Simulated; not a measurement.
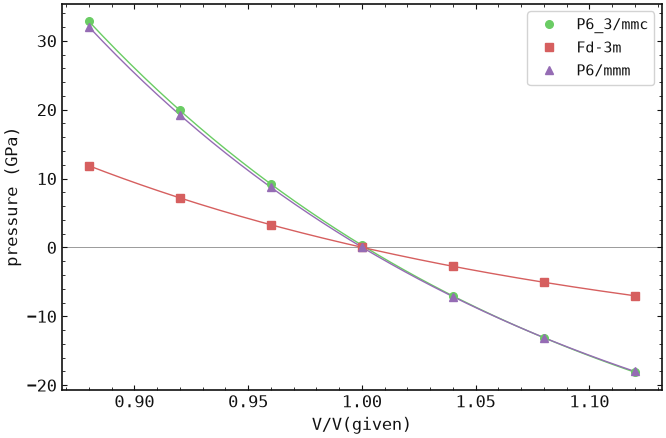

Plotted: pressure against V/V(given), with one curve for each structure, for Ta.

How it was computed, with an electronic-structure code: plane-wave DFT, scalar-relativistic PAW made under PBE with cores redone for the functional, no dispersion; the given relaxed cell is scaled uniformly, energy at zero smearing counts from the unscaled cell, pressure at the given Fermi-Dirac smearing is positive in compression. Level: PBEsol, no spin polarisation.

- wave cutoff: 420 eV
- smearing width: 0.1 eV

Settings that differ: P6_3/mmc: k mesh 14×14×7; Fd-3m: k mesh 10×10×10; P6/mmm: k mesh 9×9×13; V(given) differs: P6_3/mmc 18.12 Å³/atom, Fd-3m 27.06 Å³/atom, P6/mmm 18.00 Å³/atom.

> Order the curves by fitted bulk modulus, smallest first.

Fd-3m 76, P6/mmm 197, P6_3/mmc 201 GPa.

> For P6_3/mmc: how does the pressure vary with V/V(given)?

It falls from 32.82 GPa at V/V(given) 0.88 to −18.12 GPa at 1.12, and changes sign near 1.00.

> For Fd-3m: what does the pressure do across the range?

It falls from 11.86 GPa at V/V(given) 0.88 to −7.02 GPa at 1.12, and changes sign near 1.00.

Time and hardware: 21 timed runs behind this (PBEsol equation of state; inputs of 2 to 3 atoms) needed 0.93 to 3.8 s of wall time each (median 1.7 s), on 2 threads (processor not recorded). The program was a development build.
